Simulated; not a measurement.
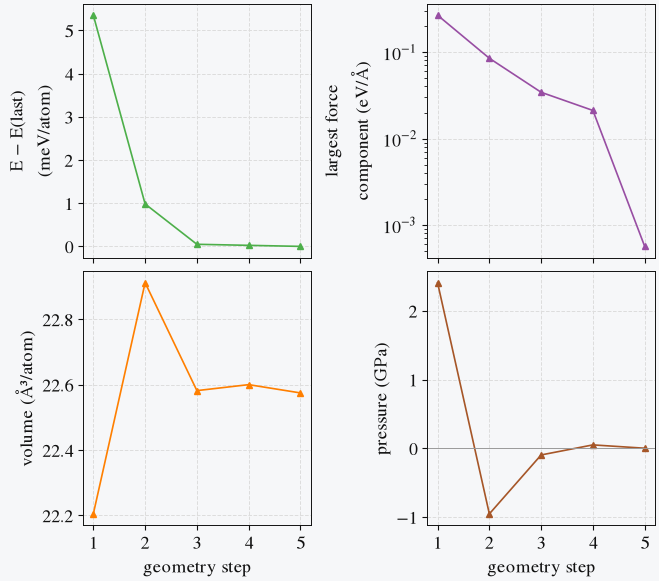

History of a geometry optimisation. Atoms and cell relax. A closing SCF on a freshly chosen basis isn't drawn.

System: SnS2 (P-3m1, 3 atoms in the cell).
Method: DFT, PBE-D3(BJ), plane waves, PAW; cutoff 420 eV, 12×12×4 k-mesh, Fermi–Dirac smearing of 0.02 eV.

Q: How did the optimisation end?

A: The optimisation met its thresholds at geometry 5, counting the start as the first. The energy fell by about 5.4 meV/atom from the first step to the last. The largest force component goes from about 0.27 eV/Å at the start to 6 × 10⁻⁴ eV/Å at the end.

Q: Was the starting cell too large or too small?

A: The volume grows from 22.20 to 22.57 Å³ per atom (+1.7 %), overshooting to 22.91 at step 2, as the pressure goes from 2.4 GPa to about 0 GPa. The start was compressed.

Timing: the PBE-D3(BJ) relaxation behind this (3 atoms in its input) took 6 s (wall time) on 4 threads of Arm Neoverse V1, with a peak memory of 0.41 GiB. The host was shared, so the time is rough. The program was a development build.
